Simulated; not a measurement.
System KNaCl2 (space group P4/mmm, No. 123); source of the atomic positions: the input geometry of an electronic-structure calculation (not necessarily at equilibrium); the starting structure was generated, so it need not be a known form of this composition.

```xyz
4
Lattice="4.2543 0.0000 0.0000 0.0000 4.2543 0.0000 0.0000 0.0000 6.0124" Properties=species:S:1:pos:R:3 pbc="T T T"
Na    0.0000    0.0000    0.0000
Cl    0.0000    0.0000    3.0062
K     2.1271    2.1271    3.0062
Cl    2.1271    2.1271    0.0000
```

Describe how the polyhedra about K and Na are linked (bonds: Cl–K below 3.4 Å and Cl–Na below 3.4 Å).

K: KCl6 octahedron, sharing edges with twelve neighbours and corners with six neighbours; Na: NaCl6 octahedron, sharing corners with six neighbours and edges with twelve neighbours.

They form a three-dimensional framework of corner- and edge-sharing octahedra.

Centre to centre across a shared corner: 6.01 Å; across a shared edge: 4.25 Å.

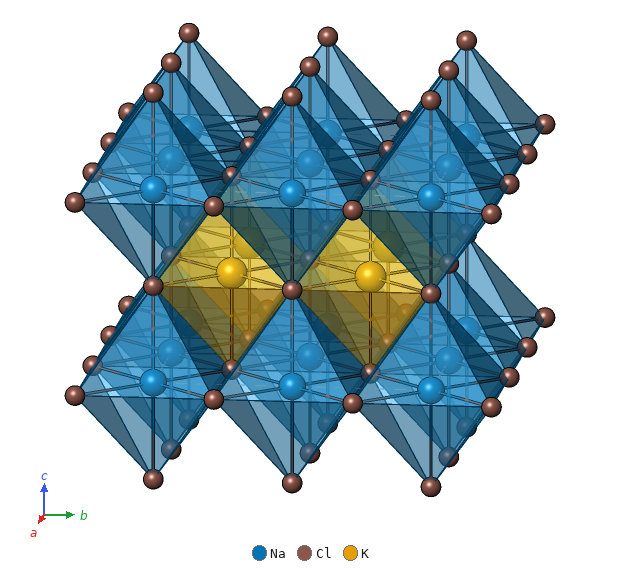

Polyhedra are drawn about K and Na (bonds: Cl–K below 3.4 Å and Cl–Na below 3.4 Å); other atoms are plain spheres.

The HSE06 single point behind this (4 atoms in its input) needed 20 s of wall time on 4 threads of Arm Neoverse N1. Launch command: `dft run input.yaml --threads 4 --pin off --max-ram 3686MiB --backend cpu --events-out ev --progress --plain --runs-dir out`. The host was shared, and the program was a development build.
